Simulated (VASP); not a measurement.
Cu2O

```
Cu O
1.0
     5.16940    0.00000    0.00000
     0.00000    5.16940    0.00000
     0.00000    0.00000    5.16940
Cu O
8 4
Direct
  0.25000 0.25000 0.25000
  0.75000 0.75000 0.25000
  0.75000 0.25000 0.75000
  0.25000 0.75000 0.75000
  0.75000 0.25000 0.25000
  0.25000 0.75000 0.25000
  0.25000 0.25000 0.75000
  0.75000 0.75000 0.75000
  0.00000 0.00000 0.00000
  0.50000 0.50000 0.00000
  0.50000 0.00000 0.50000
  0.00000 0.50000 0.50000
```

Space group Fm-3m; a generated structure, not necessarily the stable one.

The calculation used VASP 6.6.1, Kohn-Sham DFT of a periodic cell, PBE, VASP PAW PBE potentials, recommended.

> What can the converged valence pseudo-density and electron localisation function tell about the bonding?

Cu–O (2.24 Å): the density is about 0.33 e/Å³ at the midpoint; the ELF peaks at about 0.80 in the valence shell of O, 0.6 Å from its nucleus, and drops to about 0.10 between the two atoms (no localised pair shows between them).

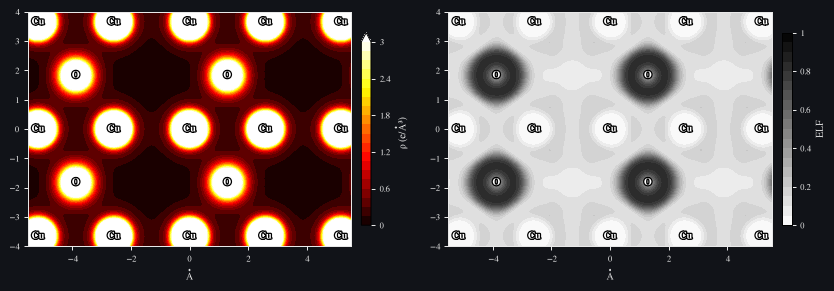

Computed valence pseudo-density and electron localisation function on the (011) plane of the conventional cell, in this order. 

The density is the valence pseudo-density of a PAW calculation; it isn't the true density close to the nuclei.

Time and hardware: the PBE single point behind this (3 atoms in its input) took 77 s on one MPI rank of Intel Xeon Platinum 8488C (Sapphire Rapids). Command: `mpirun -np 1 vasp_std > vasp.out`. The host was shared with other jobs, which can slow a run.
